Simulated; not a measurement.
System: zincblende PbS, space group F-43m, 2 atoms in the primitive cell, relaxed with r2SCAN; cubic a = 6.602 Å. Starting point: PBE, built-in PAW set, no spin polarisation, no spin-orbit coupling, 4×4×4 k mesh, 420 eV cutoff, fixed occupations. Many-body step: G0W0 with empty bands 116, screening cutoff 80 eV and frequency treatment contour deformation.

In PBE the smallest gap over these k points is 0.80 eV, with direct gaps of 1.27 eV at X, 2.60 eV at W and 4.22 eV at Γ.

### What does G0W0 give?

Over the k points that were corrected, the smallest gap goes from 0.80 eV in PBE (W to X) to 1.10 eV in G0W0 (W to X), a change of +0.30 eV (+37 %). Counted from the valence top, the lowest empty level moves by +0.30 eV at X, +0.53 eV at W and +0.58 eV at Γ; over the 6 points that were corrected the shifts run from +0.30 to +0.58 eV: a spread of 0.28 eV on a mean of 0.47 eV, so one scissor shift doesn't describe this level. Only two empty levels a point were corrected, so a higher one could drop under them. The top filled level also moves against the valence top, by −0.17 eV at L. Down to 3.2 eV under the top, the filled levels drop by about 0.04 eV more for each eV of depth, so the valence band is stretched by about 4 %.

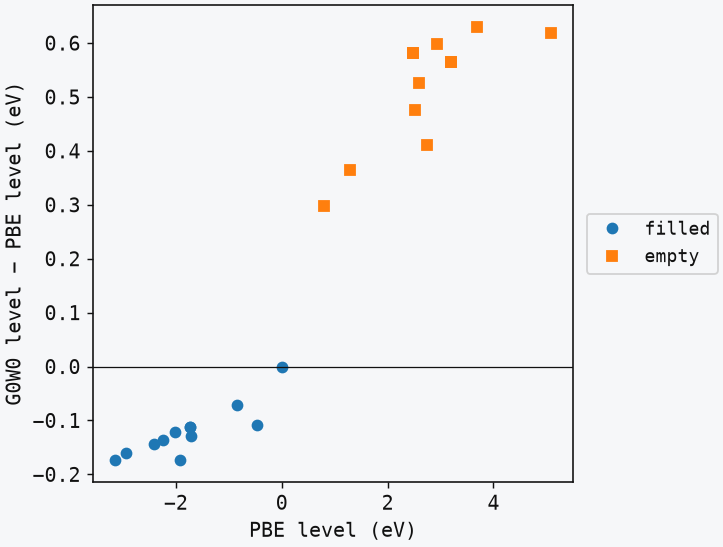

Change of each level from PBE to G0W0 against its PBE energy, both sets counted from their own valence top.

```csv
k point,PBE direct gap (eV),G0W0 direct gap (eV)
X,1.27,1.67
W,2.60,3.13
Γ,4.22,4.92
```

The GW screening of so narrow a gap isn't settled on this k mesh. Spin-orbit coupling is left out, which matters for Pb. The k mesh is thin for GW. The usual form of PbS is rocksalt. Bands, cutoffs and mesh are finite, so these values aren't at the basis limit.

The run behind this (2 atoms in its input) needed 8.2 s of wall time on 2 threads of Intel Xeon Platinum 8375C (Ice Lake), with a peak memory of 0.46 GiB. Launch command: `dft run input.yaml --threads 2 --pin off --max-ram 3686MiB --backend cpu --events-out ev --progress --plain --runs-dir out`. The host was shared, so the time is rough. The program was a development build.
